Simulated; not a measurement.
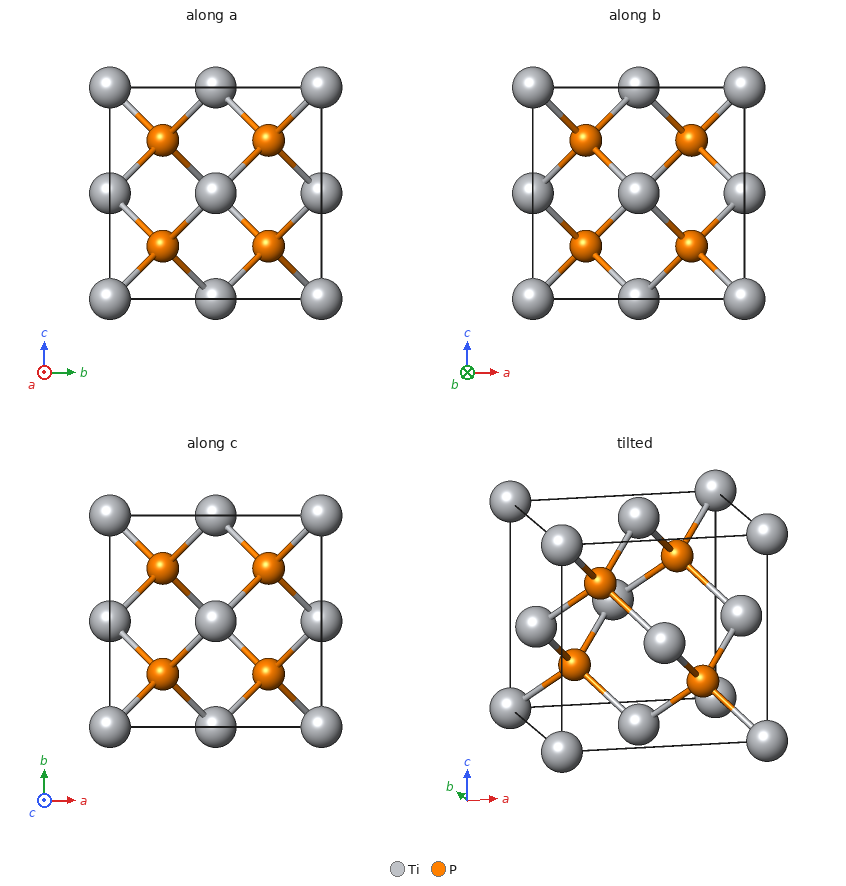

Shown here is a ball-and-stick view of the crystal, taken along the a axis, along the b axis, along the c axis and slightly off an axis. Lines trace the edges of the conventional unit cell.

Lattice parameters: a = 5.4649 Å, b = 5.4649 Å, c = 5.4649 Å, α = 90.000°, β = 90.000°, γ = 90.000°.

### Give the structure in the form of a CIF with its space group and independent sites.

```cif
data_structure
_symmetry_space_group_name_H-M 'F -4 3 m'
_symmetry_Int_Tables_number 216
_cell_length_a 5.4649
_cell_length_b 5.4649
_cell_length_c 5.4649
_cell_angle_alpha 90.000
_cell_angle_beta 90.000
_cell_angle_gamma 90.000
_cell_volume 163.21
loop_
_atom_site_label
_atom_site_type_symbol
_atom_site_symmetry_multiplicity
_atom_site_Wyckoff_symbol
_atom_site_fract_x
_atom_site_fract_y
_atom_site_fract_z
_atom_site_occupancy
Ti1 Ti 4 a 0.0000 0.0000 0.0000 1
P1 P 4 d 0.2500 0.2500 0.7500 1
```

Note that this is a generated cell, made by putting these elements into a known structure type (the compound may or may not exist in this form), and that it hasn't been relaxed. It was run through an electronic-structure code as a DFT input.

At this level of theory the cell isn't at rest (compressed, at 14 GPa), so its distances can differ from those at equilibrium, the more so the softer the solid.

The run behind this (2 atoms in its input) took 2 min on one thread (processor not recorded). The program was a development build.
